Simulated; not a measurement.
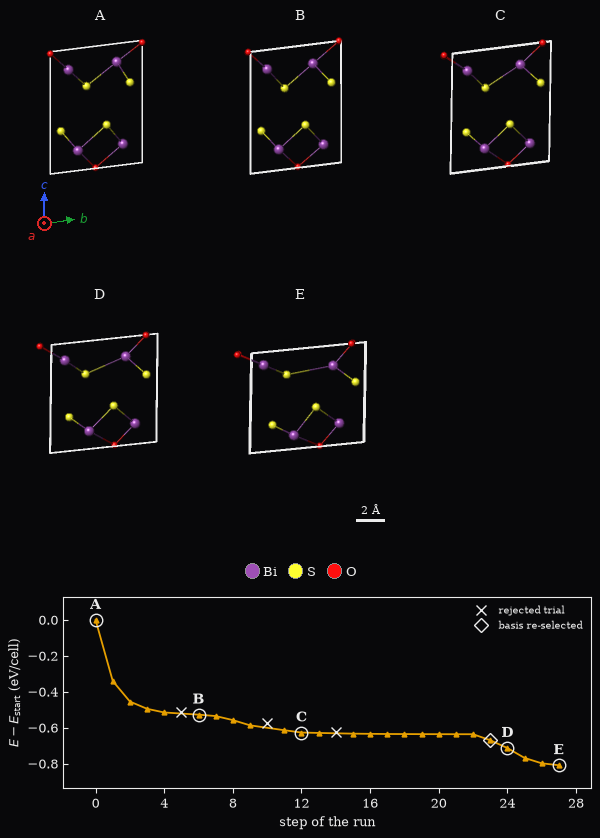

Frames of a relaxation of a crystal of Bi₂S₂O (built on the Bi2Te2S-166 type type), marked on the history of the run. A ball-and-stick model of the cell of the calculation, reduced to other axes, seen along the a axis. Lengths and directions refer to the drawn axes.

Case: shaken.

Theory: DFT, PBEsol, plane waves, PAW. (plane-wave cutoff 420 eV; k-point mesh 4 × 6 × 6; occupations fermi dirac; smearing width 0.05 eV; no spin polarisation; cell and atoms relaxed; force threshold 0.01 eV/Å; at most 120 steps)

Q: What happens along the run?

A: The run was cut off at its time limit before the relaxation converged, so the last structure is only a point on the way. Over 23 accepted moves (27 points after the start) the energy falls by 0.808 eV per cell of the calculation. The largest force component goes from 1.4 to 0.53 eV/Å. The pressure goes from 0.93 to 0.31 GPa. The line search rejected the trial steps at points 5, 10, 14 of the run, counted from 0. The SCF was repeated once at an unchanged geometry on a basis and grid sized afresh for the cell, which shifted the energy by 33.4 meV per cell of the calculation at most. The atom that moves furthest relative to the cell is an O atom (1.06 Å along [−1 2 0]). By element the largest moves are O 1.06 Å, S 0.83 Å, Bi 0.77 Å. Cell: a 3.809 → 3.779 Å (−0.8 %), b 6.757 → 8.369 Å (+23.9 %), c 9.099 → 7.489 Å (−17.7 %), α 83.0° → 83.7°, β 78.4° → 77.5°, γ 89.7° → 92.5°. Volume +0.7 %. Some distances before and after: Bi–O 2.656 → 4.468 Å, Bi–O 2.741 → 4.505 Å, Bi–S 4.475 → 3.032 Å, Bi–S 4.258 → 3.012 Å. New near contacts form: Bi–S (4.26 → 3.01 Å), Bi–S (4.48 → 3.03 Å). Among the angles between lasting bonds that change: O–Bi–O 99.9° → 75.2°, Bi–O–Bi 83.2° → 102.9°, S–Bi–S 88.5° → 100.3°. The space group stays P1 (No. 1). Energy changes below include the shifts from bases selected anew. From step 0 to 6: O and Bi atoms move most (0.23 Å), volume −0.8 %, energy −0.527 eV per cell of the calculation. From step 6 to 12: O atoms move most (0.47 Å), volume +4.7 %, energy −99.6 meV per cell of the calculation. From step 12 to 24: S atoms move most (0.25 Å), volume −2.4 %, energy −86.2 meV per cell of the calculation. From step 24 to 27: S atoms move most (0.41 Å), volume −0.7 %, energy −95.6 meV per cell of the calculation.

The PBEsol relaxation behind this (10 atoms in its input) was stopped at its time limit after 25 min of wall time on 2 threads of Arm Neoverse V1, with a peak memory of 0.96 GiB. The command was `dft run input.yaml --threads 2 --pin off --max-ram 2211MiB --backend cpu --events-out ev --progress --plain --runs-dir out`. The host was shared, so the time is rough. The program was a development build.
